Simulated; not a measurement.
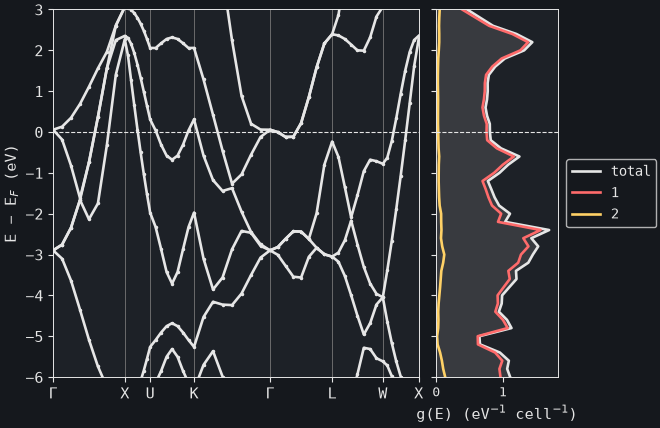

Band structure and density of states. Energies are counted from the Fermi level. The path runs straight from each named point to the next. The partial curves are projected on Löwdin-orthogonalised atomic shells.

Calculation on Os, space group Fm-3m (No. 225), 1 atom in the cell.

Method: DFT, PBE, PAW with the program's default frozen-core files, scalar-relativistic, no spin polarisation, 17×17×17 k mesh, 420 eV cutoff, Fermi-Dirac smearing of 0.05 eV.

**Assign each number in the legend. The candidates: Os 5d, Os 6s.**

1 is Os 5d; 2 is Os 6s.

**Is there a gap at the Fermi level?**

A metal: 4 bands cross the Fermi level along this path.

Spin-orbit coupling is left out, which matters for Os.

Time and hardware: the run behind this took 11 s (wall time) on one thread (processor not recorded). The program was a development build.
